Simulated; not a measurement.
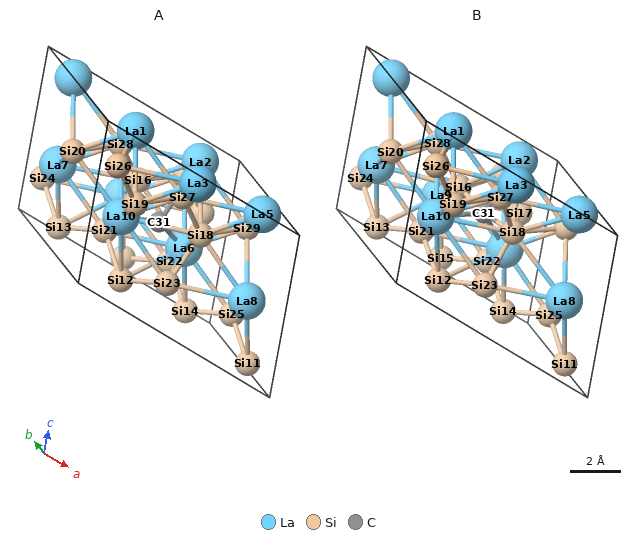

Two geometries of a defect cell of composition La10Si20C, drawn at one scale. One is the start of a relaxation, the other its converged end. A ball-and-stick model of the cell of the calculation (origin shifted), seen slightly off an axis.

Level of theory: DFT PBE, scalar-relativistic, plane waves, PAW. (plane-wave cutoff 420 eV; k-point mesh 3 × 3 × 3; occupations gaussian; smearing width 0.05 eV; no spin polarisation; atoms relaxed in a fixed cell; force threshold 0.03 eV/Å; at most 40 steps)

Question: Which of the two is the end point?

Answer: Structure B is the relaxed one. Atoms near the defect were shaken at random by about 0.05 Å in each direction, so part of the fall in energy undoes that. The energy falls by 1.430 eV per cell of the calculation in 5 geometry steps. Largest force component: 2.2 eV/Å at the start, 0.022 eV/Å at the end. The atom that moves furthest is the C atom (0.46 Å along [1 1 2]). Largest moves by element: C 0.46 Å, Si 0.36 Å, La 0.15 Å. The cell doesn't change. Among the contacts that change: C–Si 2.320 → 1.871 Å, C–Si 2.297 → 1.871 Å, C–La 2.970 → 2.577 Å, C–La 2.219 → 2.503 Å. New near contacts form, among them: C–Si (2.30 → 1.87 Å), C–Si (2.32 → 1.87 Å). Among the angles between lasting bonds that change: La–C–La 154.8° → 134.4°, La–C–La 101.4° → 112.8°, La–C–La 103.6° → 112.8°.

Timing: the PBE relaxation behind this (31 atoms in its input) needed 4 min of wall time on 8 threads of Arm Neoverse V1, with a peak memory of 3.8 GiB. Launch command: `dft run input.yaml --threads 8 --pin off --max-ram 14336MiB --backend cpu --events-out ev --progress --plain --runs-dir out`. The host was shared with other jobs. The program was a development build.
